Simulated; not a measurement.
## Band-structure calculation, with input and output: Al₅Cu

System: Al₅Cu (6 atoms in the cell).
Method: DFT PBE, scalar-relativistic, plane waves, PAW, no spin polarisation.

The structure was made by a generator, so it may or may not be a known phase. Figures and captions count atoms from 1; the log counts them from 0 in places.

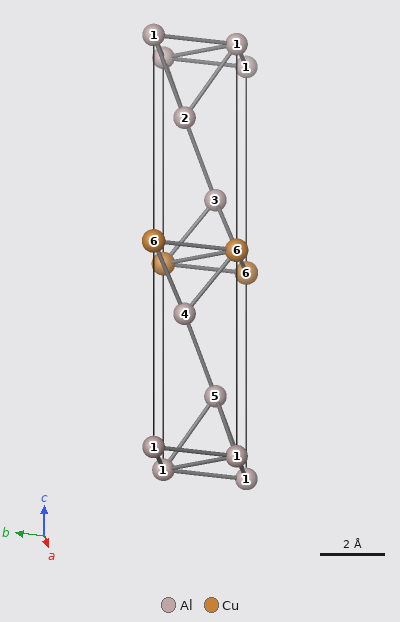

Figure 1. The input geometry (ball-and-stick view of the cell of the calculation, seen at an oblique angle; atoms are numbered from 1 in the order of the input). An atom can appear more than once, as a periodic image. Near neighbours in the periodic cell (some may lie outside the picture): Al has 12 Al at 2.84 to 2.86 Å; Al has 9 Al at 2.84 to 2.85 Å and 3 Cu at 2.60 Å; Cu has 6 Al at 2.60 Å and 6 Cu at 2.84 Å.

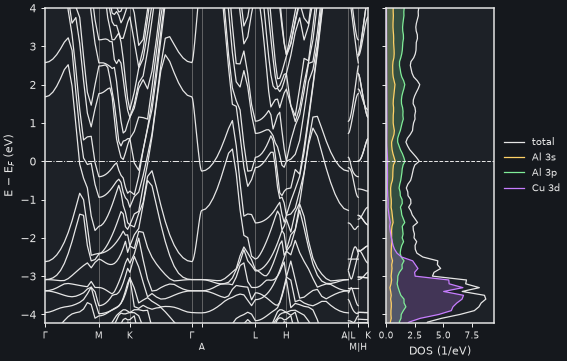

Figure 2. Band structure along Γ–M–K–Γ–A–L–H–A|L–M|H–K and density of states (projected on Löwdin-orthogonalised atomic shells), with energies from the Fermi level. Bands cross the Fermi level: a metal at this level of theory.

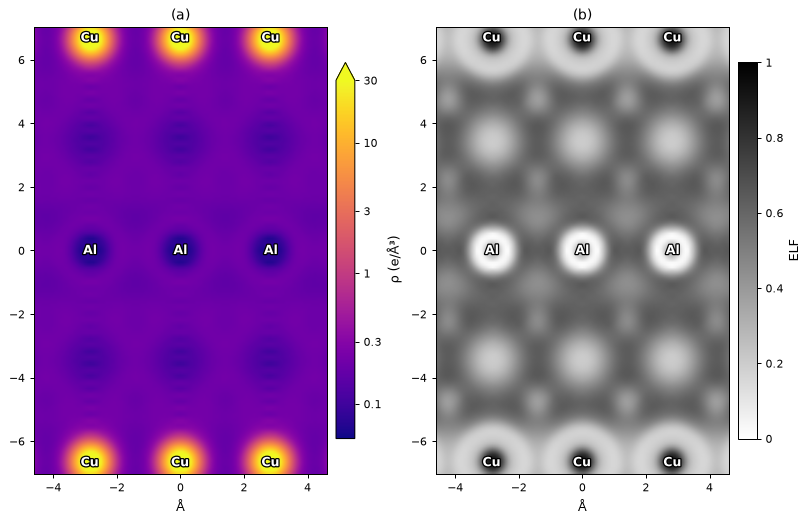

Figure 3. (a) valence electron density; (b) ELF on the (010) plane of the conventional cell. Al–Al (2.84 Å): ρ at the midpoint is about 0.21 e/Å³; the ELF is about 0.65 at the midpoint; no localised pair between them. Cu–Cu (2.84 Å): ρ is about 0.19 e/Å³ halfway; the ELF is about 0.25 at the midpoint (no localised pair between them). Away from the nuclei the density in this plane falls to 0.1 e/Å³ at its lowest. The strong features right at Cu lie inside the PAW spheres (semicore, d or f shells) and say nothing about bonding. The fields are those of the smooth PAW valence density.

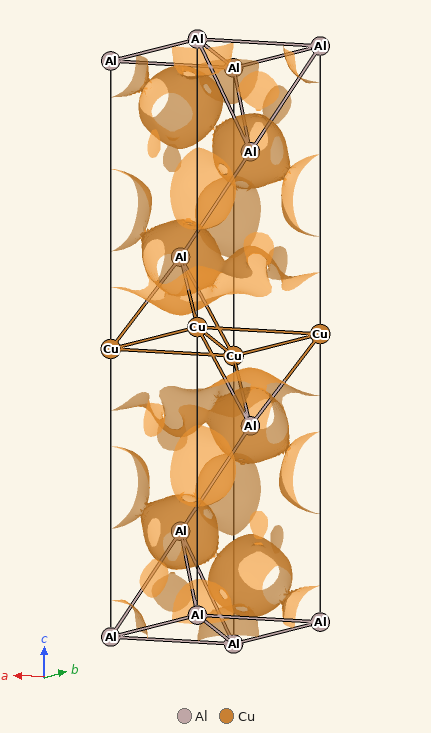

Figure 4. Isosurface of the ELF at 0.5 (orange), seen at an oblique angle. Only the valence region is drawn (cores and ρ < 0.01 e/Å³ removed). Sticks mark near contacts. The outline is the cell set on symmetry axes. Values along some short contacts: Al–Cu (2.60 Å): the ELF peaks at about 0.60 between the atoms. Al–Al (2.84 Å): the ELF peaks at about 0.65 between the atoms.

These pictures come from the run below.

**Input**
```yaml
crystal:
  lattice:
    - [2.8445970699, -2.89e-08, 0.0]
    - [-1.42229851, 2.4634933405, 0.0]
    - [0.0, 0.0, 13.3656923]
  atoms:
    - { symbol: Al, position: [0.0, 0.0, 0.0] }
    - { symbol: Al, position: [0.3333333333, 0.6666666667, 0.825147] }
    - { symbol: Al, position: [0.6666666667, 0.3333333333, 0.650792] }
    - { symbol: Al, position: [0.3333333333, 0.6666666667, 0.349208] }
    - { symbol: Al, position: [0.6666666667, 0.3333333333, 0.174853] }
    - { symbol: Cu, position: [0.0, 0.0, 0.5] }
basis:
  ecutwfc: 420
kpoints:
  mp_grid: { grid: [18, 18, 4] }
  band_path:
    path:
      - [[0.0, 0.0, 0.0], [0.5, 0.0, 0.0], [0.33333333, 0.33333333, 0.0], [0.0, 0.0, 0.0], [0.0, 0.0, 0.5], [0.5, 0.0, 0.5], [0.33333333, 0.33333333, 0.5], [0.0, 0.0, 0.5]]
      - [[0.5, 0.0, 0.5], [0.5, 0.0, 0.0]]
      - [[0.33333333, 0.33333333, 0.5], [0.33333333, 0.33333333, 0.0]]
    npoints: 14
hamiltonian:
  xc: pbe
scf:
  occupations: { method: gaussian, width: 0.1 }
  n_extra_bands: 15
output:
  forces: true
  stress: true
  eigenvalues: true
  populations: true
  dos: { projected: true, de: 0.02, nscf_kmesh: { grid: [22, 22, 5] } }
  bader: true
  write_density: true
  write_potential: true
  elf: true
  volumetric_format: npy
```

Launched with:
```bash
dft run input.yaml --threads 4 --pin off --max-ram 8192MiB --backend cpu --events-out ev --progress --plain --runs-dir out
```

**What the program printed**
```
scf.n_extra_bands = 15 over 17 filled bands (N_el = 34.0): the run solves 32 bands
Engine: dft, aarch64-unknown-linux-gnu
Pseudopotentials: kind: paw
Pseudopotential: Al, paw, valence charge 3, recommended cutoff 420 eV (normal), Al.paw
Pseudopotential: Cu, paw, valence charge 19, recommended cutoff 420 eV (normal), Cu.paw
Functional definition: PBE
  parameter kappa = 0.804
  parameter beta = 0.06672455060314922
  exchange = pbe_x(kappa = kappa, mu = beta*pi^2/3)
  correlation = pbe_c(beta = beta)
Crystal: 6 atoms, lattice volume = 93.662 Å³
Basis set: ecut = 420 eV, 1857 PW (Γ), exchange–correlation on 40×40×180 points (8 copies of the dense FFT grid, shifted against one another)
Bands: 32, of which v1, the nominal top of the filled ones, is band 17 counted from 1 (16 counted from 0)
Symmetry: 12 space group operations
Space group: P-3m1 (ITA 164), of the structure as read, at distance tolerance 4.5e-5 Å
k-points: 138 of 1296
Non-local potential: Al, projectors of the file, l = 0: 2, l = 1: 2, l = 2: 1
Non-local potential: Cu, projectors of the file, l = 0: 3, l = 1: 2, l = 2: 3, l = 3: 1
PAW form: soft (Blöchl's): semilocal exchange-correlation on the pseudo side does not see the compensation charge
PAW one-centre angular grid: Al, 110 points (default); XC on 64 Gauss nodes
PAW one-centre angular grid: Cu, 590 points (default); XC on 64 Gauss nodes
Initial density: superposition of atomic densities (neutral atoms: chi_scale 0, normalization atom), corrected by the library's trained network
Initial wavefunctions: pseudopotential atomic-orbital guess
Functional: x = pbe(κ = 0.804, μ = 0.2195149727645171), c = pbe(β = 0.06672455060314922)
SCF iter   1: F=—  HF=-9312.911282 eV  |F-HF|=—  |Δ(HF+E_count)|=         —  Δρ=2.13e-3  dr2=4.81e-2  ethr=1.77e-3  ⟨swp⟩=6.8  Hψ=24368  notcnv=0  defer=339
preconditioner: auto → none  [metal: Δε(μ)=0.007 eV  Ē_g=9.824 eV  σ=0.100 eV  W_gap=0.04  n_scr=8 (ndim 8)  ℏωp=19.6 eV  f_vac=0.000  D(μ)=2.68/eV (n_scr^D=8)  sad-step TF]
SCF iter   2: F=—  HF=-9312.911584 eV  |F-HF|=—  |Δ(HF+E_count)|=   3.02e-4  Δρ=2.86e-3  dr2=5.12e-2  ethr=1.41e-4  ⟨swp⟩=1.0  Hψ=5520  notcnv=0  defer=391
SCF iter   3: F=—  HF=-9312.910576 eV  |F-HF|=—  |Δ(HF+E_count)|=   1.01e-3  Δρ=1.52e-3  dr2=2.57e-2  ethr=1.41e-4  ⟨swp⟩=1.2  Hψ=3320  notcnv=0  defer=391
SCF iter   4: F=—  HF=-9312.909098 eV  |F-HF|=—  |Δ(HF+E_count)|=   1.48e-3  Δρ=1.10e-3  dr2=7.75e-4  ethr=7.57e-5  ⟨swp⟩=1.1  Hψ=3298  notcnv=0  defer=391
SCF iter   5: F=—  HF=-9312.909014 eV  |F-HF|=—  |Δ(HF+E_count)|=   8.42e-5  Δρ=1.45e-4  dr2=1.86e-5  ethr=2.28e-6  ⟨swp⟩=2.1  Hψ=4067  notcnv=0  defer=391
SCF iter   6: F=—  HF=-9312.909015 eV  |F-HF|=—  |Δ(HF+E_count)|=   6.01e-7  Δρ=6.73e-5  dr2=6.68e-6  ethr=5.46e-8  ⟨swp⟩=1.7  Hψ=4390  notcnv=0  defer=400
SCF iter   7: F=—  HF=-9312.909014 eV  |F-HF|=—  |Δ(HF+E_count)|=   7.71e-7  Δρ=1.88e-5  dr2=2.18e-7  ethr=1.96e-8  ⟨swp⟩=2.0  Hψ=4516  notcnv=0  defer=400
SCF iter   8: F=-9312.909014 eV  HF=-9312.909014 eV  |F-HF|=6.22e-10  |Δ(HF+E_count)|=   5.85e-9  Δρ=2.71e-6  dr2=3.23e-9  ethr=2.94e-10  ⟨swp⟩=13.4  Hψ=28401  notcnv=0
SCF 1 converged in 8 iterations: F = -9312.909014 eV  dr2 = 3.23e-9
  greatest PAW one-centre occupation: 1.000 electrons in one spin orbital (limit 2), on the Cu atom at site 5 (counted from 0), in its partial waves of l = 0
NSCF: frozen V_eff on 129 k-points
NSCF: frozen V_eff on 236 k-points
SCF converged after 8 iterations
Free energy (F): -9312.909014 eV
Harris-Foulkes:  -9312.909014 eV  (|F-HF|=6.22e-10)
Internal energy: -9312.895700 eV  (E = F + TS)
E sigma→0 (E₀):  -9312.902357 eV
Entropy (-TS):   -0.013314 eV (-2.219 meV/atom)
Fermi energy:    9.156512 eV
--- Per-component energies (eV) ---
  E_band       = -445.365632
  E_kinetic    = 414.354904
  E_local      = -11052.912632  (includes V_loc(G=0)·N_el)
  E_nonlocal   = 440.258704
  E_hartree    = 5241.417150
  E_xc         = -288.561063
  E_vxc        = -260.800087  (∫ρ·V_xc dr)
  E_paw        = -3999.016186  (= ΣΔE_a)
  E_vpaw       = -469.099288  (= ΣTr[D̂ρ^β])
  E_aug_tail   = 0.000254  (compensation charges beyond the density's cutoff)
  E_ewald      = -68.436830
  E_smearing   = -0.013314  (= −TS)
  E_closure    = 0.000000  (closes the sum)
  Σ components = -9312.909014   (vs F -9312.909014, Δ=0.00e0)
--- Forces (eV/Å), atoms counted from 1 ---
  atom   1  Al     0.00000000    -0.00000000     0.00000000
  atom   2  Al    -0.00000000    -0.00000000    -0.00004430
  atom   3  Al    -0.00000000     0.00000000     0.00153005
  atom   4  Al    -0.00000000    -0.00000000    -0.00153005
  atom   5  Al     0.00000000     0.00000000     0.00004430
  atom   6  Cu    -0.00000000    -0.00000000     0.00000000
  max |Σ_I F_I| component: 9.25e-18 eV/Å
--- Stress (GPa, compression-positive) ---
        0.034014      -0.000000       0.000000
       -0.000000       0.034014       0.000000
        0.000000       0.000000       0.008413
  P = ⅓ Tr σ = 0.0255 GPa (0.255 kbar)
--- Band table (eV; the first three rows and the last of 138) ---
  k-point 0: bands = ["-104.0836", "-61.5535", "-61.3863", "-61.3863", "-1.9178", "-1.2098", "-0.8631", "1.2490", "1.6748", "4.6371", "5.2058", "5.7733", "5.7733", "6.0667", "6.0667", "6.5350", "10.8358", "11.7309", "17.5077", "18.2994", "20.1708", "20.1708", "20.2040", "20.2040", "20.6722", "20.6722", "20.7894", "20.7894", "21.2449", "21.2449", "21.3542", "21.3542"]
  k-point 1: bands = ["-104.0836", "-61.5535", "-61.3863", "-61.3863", "-1.8763", "-1.4177", "-0.5567", "0.6981", "2.3202", "4.1228", "5.1997", "5.7733", "5.7733", "6.0667", "6.0667", "7.1151", "9.8067", "12.8606", "16.1807", "19.5858", "20.1994", "20.1994", "20.2082", "20.2082", "20.6278", "20.6278", "20.6882", "20.6882", "21.3392", "21.3392", "21.5027", "21.5027"]
  k-point 2: bands = ["-104.0836", "-61.5535", "-61.3863", "-61.3863", "-1.8075", "-1.5763", "-0.1851", "0.2268", "3.0956", "3.3399", "5.1979", "5.7733", "5.7733", "6.0667", "6.0667", "7.8721", "8.8973", "14.0886", "14.8867", "20.2061", "20.2061", "20.2483", "20.2483", "20.5248", "20.5248", "20.5789", "20.6697", "20.6697", "21.3598", "21.3598", "21.8268", "21.8268"]
  k-point 137: bands = ["-104.0816", "-61.5508", "-61.4017", "-61.4017", "4.9386", "4.9386", "5.0316", "5.2109", "5.2109", "6.0703", "6.1331", "6.1331", "6.8085", "6.8085", "6.8428", "7.6416", "7.7427", "7.7427", "8.4321", "9.1590", "9.1590", "11.0399", "11.4432", "11.4432", "11.9018", "11.9381", "11.9381", "15.5561", "15.5561", "16.0749", "16.1444", "16.9531"]
--- Löwdin populations: 6 sites ---
  site symbol       q [e]
     0     Al      2.9505
     1     Al      2.9649
     2     Al      3.2009
     3     Al      3.2009
     4     Al      2.9649
     5     Cu     18.4004
  spilling = 0.009339 (of n_electrons = 34.000000)
--- Bader charges: 6 sites ---
  site symbol  charge [e]  shift [e]
     0     Al      0.0276     0.0000
     1     Al     -0.0337     0.0000
     2     Al      0.4646     0.0008
     3     Al      0.4646     0.0008
     4     Al     -0.0337     0.0000
     5     Cu     -0.8893     0.0017
  estimated error of the sums over rays = 2.1e-4 e
```

**File bader_charges.tsv**
```
# site	symbol	x_ang	y_ang	z_ang	partial_charge_e	electrons	volume_ang3	relative_density_drop	shared_charge_e	partial_wave_shift_e
# quadrature_error_electrons = 2.1e-4
0	Al	0.0000	0.0000	0.0000	0.02764	12.97236	16.23	-	0.02764	0.00000
1	Al	0.0000	1.6423	11.0287	-0.03373	13.03373	16.52	-	-0.03373	0.00000
2	Al	1.4223	0.8212	8.6983	0.46459	12.53541	13.68	-	0.46459	0.00083
3	Al	0.0000	1.6423	4.6674	0.46460	12.53540	13.68	-	0.46460	0.00083
4	Al	1.4223	0.8212	2.3370	-0.03375	13.03375	16.52	-	-0.03375	0.00000
5	Cu	0.0000	0.0000	6.6828	-0.88934	29.88934	17.04	-	-0.88934	0.00167
```

**File populations.tsv**
```
# site	symbol	l	j	q
# orbitals = lowdin
# n_electrons = 34.000000
# spilling = 0.009339
0	Al	0_3S	-	0.915779
0	Al	1_3P	-	2.034720
1	Al	0_3S	-	0.915037
1	Al	1_3P	-	2.049867
2	Al	0_3S	-	0.960819
2	Al	1_3P	-	2.240038
3	Al	0_3S	-	0.960819
3	Al	1_3P	-	2.240038
4	Al	0_3S	-	0.915037
4	Al	1_3P	-	2.049867
5	Cu	0_3S	-	1.988421
5	Cu	0_4S	-	0.684406
5	Cu	1_3P	-	5.996473
5	Cu	2_3D	-	9.731142
```

**Key numbers**

| quantity | value |
| --- | --- |
| outcome | converged |
| space group (tolerance 0.01 Å) | P-3m1 (164) |
| electrons treated | 34 |
| free energy | −9312.9090 eV |
| Fermi energy | 9.157 eV |
| gap on the k-point mesh | none (metallic) |
| pressure | 0.03 GPa |
| largest force (length of the vector) | 0.002 eV/Å |
| hardware | 4 threads of Arm Neoverse V2, 240 GiB of memory available, shared host |
| wall time | 23 s (CPU time 88 s) |
| peak memory | 0.71 GiB |
